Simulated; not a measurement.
ZnSe (slab)

Input file:

```
crystal:
  lattice:
    - [4.0891729351, -3.071e-07, 0.0]
    - [-2.0445862016, 3.5413277958, 0.0]
    - [0.0, 0.0, 24.80091196]
  atoms:
    - { symbol: Zn, position: [0.3333333333, 0.6666666667, 0.3685834057] }
    - { symbol: Se, position: [0.6666666667, 0.3333333333, 0.3773752917] }
  periodic: [true, true, false]
basis:
  ecutwfc: 420
kpoints:
  mp_grid: { grid: [12, 12, 1] }
hamiltonian:
  xc: pbe
scf:
  occupations: { method: gaussian, width: 0.02 }
output:
  forces: true
  stress: true
  eigenvalues: true
  write_density: true
  write_potential: true
  elf: true
  volumetric_format: npy
relax:
  adjacent_minimum: "off"
  f_tol: 0.005
  max_steps: 80
  cell: { stress_2d_tol: 0.02 }
```

Run with:

```sh
dft run input.yaml --threads 4 --pin off --max-ram 11264MiB --backend cpu --events-out ev --progress --plain --runs-dir out
```

The calculation used DFT PBE, scalar-relativistic, plane waves, PAW.

What can the converged valence pseudo-density and electron localisation function tell about the bonding?

Answer. Zn–Se (2.37 Å): the density is about 0.53 e/Å³ at the midpoint; the ELF is about 0.60 at the midpoint.

Does the calculation give a band gap?

Answer. It is gapped, with a Kohn–Sham gap of 1.8 eV on the k-point mesh (the band edges may lie off the mesh, which would make the gap smaller).

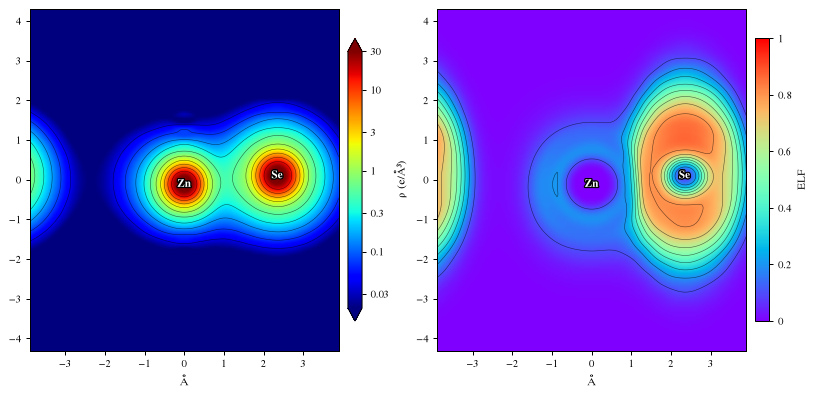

Computed valence pseudo-density and electron localisation function on the (110) plane of the calculation cell, a cut from vacuum to vacuum, in this order. 

Run time: a run of the PBE cell relaxation behind this (2 atoms in its input) took 6.4 s of wall time on 4 threads of AMD EPYC 7R43 (Zen 3), with a peak memory of 0.72 GiB. The host was shared, so the time is rough. The program was a development build.
